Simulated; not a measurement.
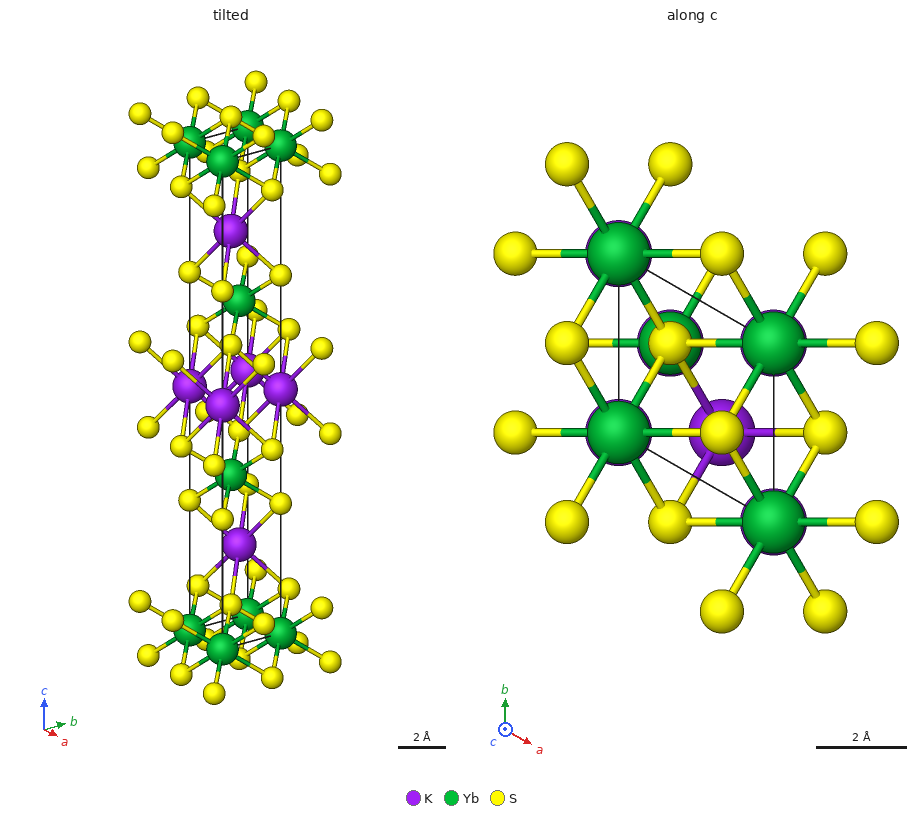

Crystal structure, ball-and-stick style, seen slightly off an axis and along the c axis. The parallelepiped is the conventional unit cell. Some neighbours outside the box are added.

The lattice constants are a = 3.987 Å, b = 3.987 Å, c = 21.651 Å, α = 90.00°, β = 90.00°, γ = 120.00°.

Bonds shown: K–S up to 3.97 Å, S–Yb up to 3.43 Å (cut-off distances).

The composition is KYbS$_{2}$.

Give the crystal system and centring.

Rhombohedral (trigonal R) lattice; the crystal system is trigonal.

Give the space group.

R-3m (No. 166), with K on 3b, Yb on 3a and S on 6c.

What are the neighbours of Yb?

Each Yb has six S in an octahedral arrangement at about 2.7 Å.

The cell started as a structure type known for this compound. It was relaxed at fixed volume with DFT PBE, scalar-relativistic, plane waves, PAW.

The PBE fixed-volume relaxation behind this (4 atoms in its input) needed 1.9 min on 2 threads of Arm Neoverse V1, with a peak memory of 0.75 GiB. The host was shared, and the program was a development build.
